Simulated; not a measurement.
Consider SiRu.

Input

```
crystal:
  lattice:
    - [4.0264415579, 0.0, 0.0]
    - [-2.0132207789, 3.487000676, 0.0]
    - [0.0, 0.0, 4.7310659824]
  atoms:
    - { symbol: Si, position: [0.3333333333, 0.6666666667, -0.06125] }
    - { symbol: Si, position: [0.6666666667, 0.3333333333, 0.43875] }
    - { symbol: Ru, position: [0.3333333333, 0.6666666667, 0.43875] }
    - { symbol: Ru, position: [0.6666666667, 0.3333333333, 0.93875] }
kpoints:
  mp_grid: { grid: [12, 12, 6] }
  band_path:
    path:
      - [0.0, 0.0, 0.0]
      - [0.5, 0.0, 0.0]
      - [0.3333333333, 0.3333333333, 0.0]
      - [0.0, 0.0, 0.5]
      - [0.5, 0.0, 0.5]
      - [0.3333333333, 0.3333333333, 0.5]
    npoints: 1
hamiltonian:
  xc: r2scan
  dispersion: rvv10
scf:
  occupations: { method: fermi_dirac, width: 0.03 }
  n_extra_bands: 5
output:
  forces: true
  stress: true
  eigenvalues: true
  write_density: true
  write_potential: true
  elf: true
  volumetric_format: npy
```

Launched as:

```sh
dft run input.yaml --threads 2 --pin off --max-ram 2211MiB --backend cpu --events-out ev --progress --plain --runs-dir out
```

Below, planes, directions and counts refer to the conventional cell (a = 4.03 Å, b = 4.03 Å, c = 4.73 Å, α = 90.00°, β = 90.00°, γ = 120.00°).

Space group P6₃/mmc; a cell that goes back to a database of computed crystals (as listed there, or changed since), not necessarily the ambient phase; started from the BeO-186 prototype, which need not be the ambient phase; computed without spin polarisation.

Level of theory: DFT, r2SCAN+rVV10, plane waves, PAW.

**Predict the valence pseudo-density and electron localisation function between the atoms.**

Si–Ru (2.32 Å): the density is about 0.66 e/Å³ at the midpoint; the ELF peaks at about 0.75 in the valence shell of Si, 0.8 Å from its nucleus, and is about 0.50 at the midpoint.

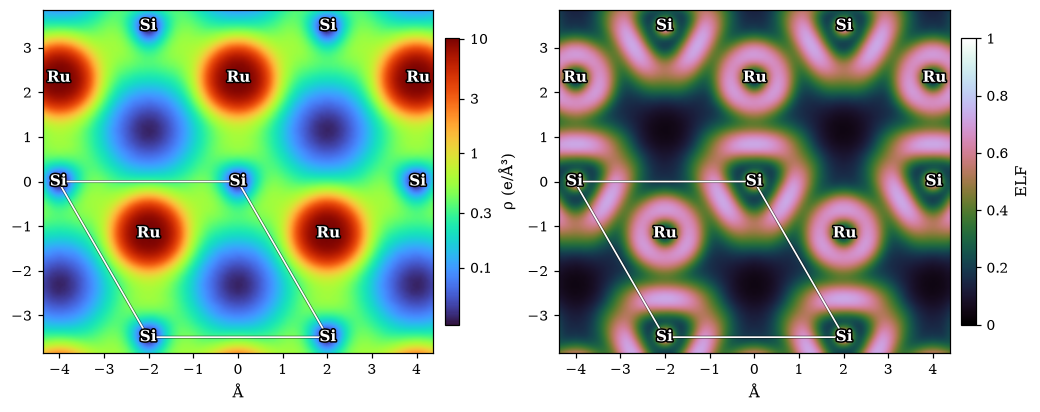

Computed valence pseudo-density and electron localisation function on the (001) plane of the conventional cell, in this order. 

Core electrons are frozen (PAW), and the valence fields are smoothed inside the atomic spheres.

Time and hardware: the r2SCAN+rVV10 single point behind this (4 atoms in its input) took 13 s of wall time on 2 threads of AMD EPYC 7R43 (Zen 3), with a peak memory of 0.72 GiB. The host was shared, and the program was a development build.
